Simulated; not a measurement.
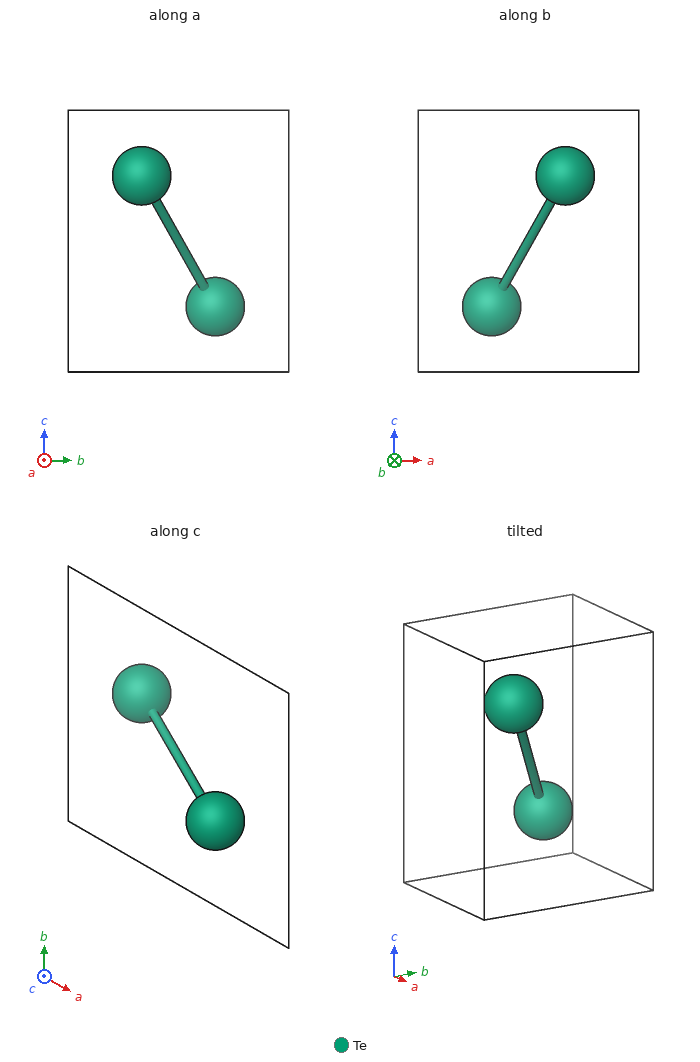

Ball-and-stick model, viewed along the a axis, along the b axis, along the c axis and slightly off an axis. One conventional unit cell is framed, with atoms on its boundary repeated.

Lattice parameters: a = 4.1878 Å, b = 4.1878 Å, c = 4.2975 Å, α = 90.000°, β = 90.000°, γ = 120.000°.

Question: Express the structure as a CIF in P1 with every atom of the cell.

Answer:
```cif
data_structure
_symmetry_space_group_name_H-M 'P 1'
_symmetry_Int_Tables_number 1
_cell_length_a 4.1878
_cell_length_b 4.1878
_cell_length_c 4.2975
_cell_angle_alpha 90.000
_cell_angle_beta 90.000
_cell_angle_gamma 120.000
_cell_volume 65.27
loop_
_atom_site_label
_atom_site_type_symbol
_atom_site_fract_x
_atom_site_fract_y
_atom_site_fract_z
_atom_site_occupancy
Te1 Te 0.3333 0.6667 0.2500 1
Te2 Te 0.6667 0.3333 0.7500 1
```

The structure was taken from a structure type filled with this element by a generator (whether the element takes this form wasn't checked). Earlier steps of the study may have refined or changed the cell and positions. A calculation with the program used it as input.

Time and hardware: the BLYP equation of state behind this (2 atoms in its input) needed 2.3 s (wall time) on 2 threads of Arm Neoverse V2. The host was shared, so the time is rough. The program was a development build.
